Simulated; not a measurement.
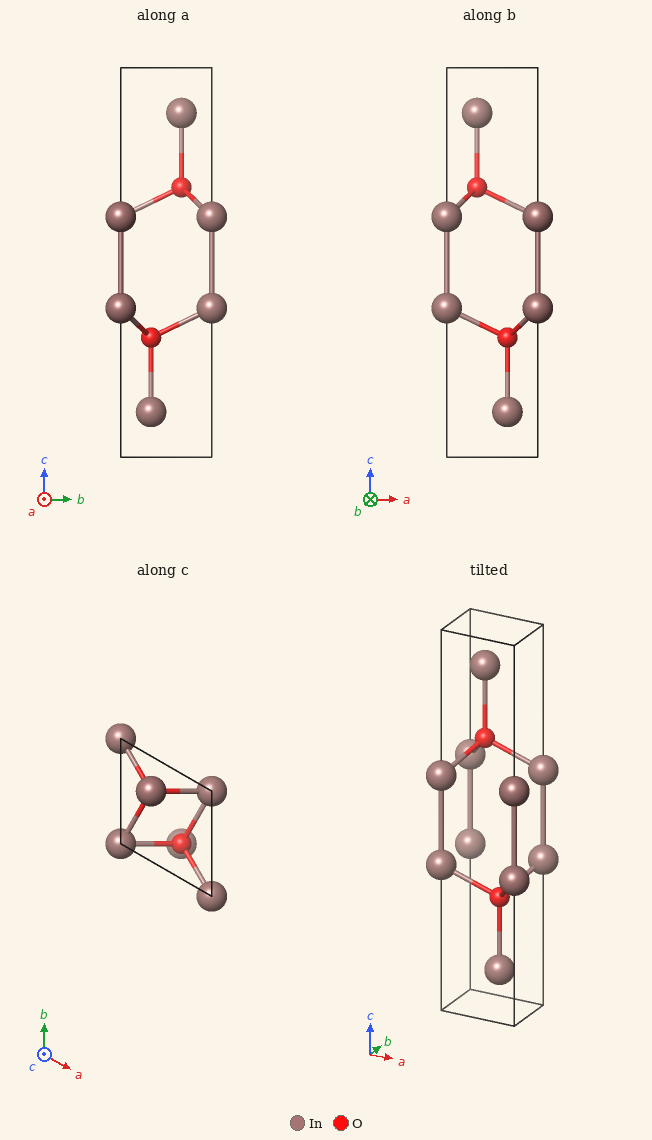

Figure: ball-and-stick view along the a axis, along the b axis, along the c axis and slightly off an axis. The conventional unit cell is drawn as a box.

Lattice parameters: a = 3.433 Å, b = 3.433 Å, c = 12.704 Å, α = 90.00°, β = 90.00°, γ = 120.00°.

**Set out the cell and atoms as a table of Wyckoff sites, with free fractional coordinates to two decimals.**

Space group P-3m1 (No. 164).
```csv
atom,site,x,y,z
In,2c,0.00,0.00,0.38
In,2d,0.6667,0.3333,0.12
O,2d,0.6667,0.3333,0.31
```

Starting structure: a structure type filled with these elements by a generator (whether the compound takes this form wasn't checked). Relaxation method: unnamed code, DFT PBE, scalar-relativistic, plane waves, PAW.

Run time: a run of the PBE cell relaxation behind this needed 51 s of wall time on 2 threads of Intel Xeon Platinum 8488C (Sapphire Rapids). Shared host; development build.
